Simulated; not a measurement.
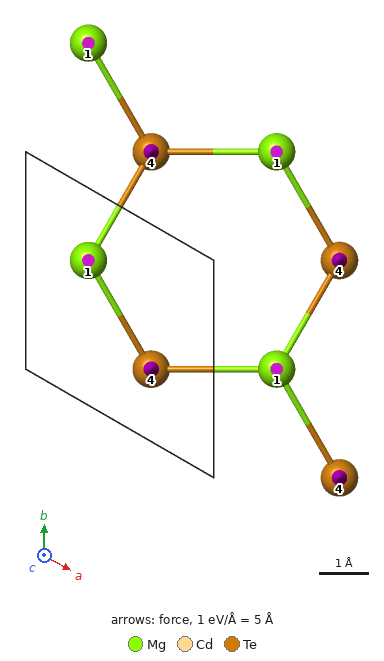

Starting geometry of a crystal of MgCdTe₂ (a generated structure, set up in P3m1) with the computed forces as purple arrows. Style: ball-and-stick. Shown: the cell of the calculation, repeated 2 × 2 × 1 with one cell outlined, along the c axis.

These are results of DFT, PBE, plane waves, PAW, not measurements.

Input
```yaml
crystal:
  lattice:
    - [4.4923641883, 0.0, 0.0]
    - [-2.2461820941, 3.8905015101, 0.0]
    - [0.0, 0.0, 7.3360307194]
  atoms:
    - { symbol: Mg, position: [0.3333333333, 0.6666666667, 0.0] }
    - { symbol: Cd, position: [0.6666666667, 0.3333333333, 0.5] }
    - { symbol: Te, position: [0.3333333333, 0.6666666667, 0.375] }
    - { symbol: Te, position: [0.6666666667, 0.3333333333, 0.875] }
kpoints:
  mp_grid: { grid: [6, 6, 4] }
hamiltonian:
  xc: pbe
scf:
  occupations: { method: fermi_dirac, width: 0.02 }
relax:
  f_tol: 0.005
  cell: {}
```

Run as
```bash
dft run input.yaml --threads 2 --pin off --max-ram 2211MiB --backend cpu --events-out ev --progress --plain --runs-dir out
```

Is this structure relaxed? If not, where do the atoms go?

Answer. It isn't relaxed: the largest force vector, on Te4, is 0.36 eV/Å. The atoms end up moving mostly along the starting forces (cosine between the two patterns 0.95). Over 4 accepted moves (5 points after the start) the energy falls by 44.3 meV per atom. The largest force component goes from 0.36 to 0.0036 eV/Å. Pressure: 4.36 GPa at the start and −0.01 GPa at the end. At 1 point the geometry stayed and the basis and grid were re-selected for the new cell (energy shift of 0.4 meV per atom at most each time). The atom that moves furthest relative to the cell is Te4 (0.040 Å along +c). Largest moves by element: Te 0.040 Å, Mg 0.021 Å, Cd 0.015 Å. Cell: a = b 4.492 → 4.644 Å (+3.4 %), c 7.336 → 7.579 Å (+3.3 %). Volume +10.4 %. Near-neighbour distances that change, for instance: Cd2–Te4 2.751 → 2.867 Å, Cd2–Te3 2.751 → 2.860 Å, Mg1–Te3 2.751 → 2.829 Å, Mg1–Te4 2.751 → 2.824 Å. The space group stays P3m1 (No. 156). Cost: 66 s on 2 threads of Intel(R) Xeon(R) Processor @ 2.50GHz (Skylake/Cascade Lake), with other jobs on the host, peak memory 0.47 GiB.
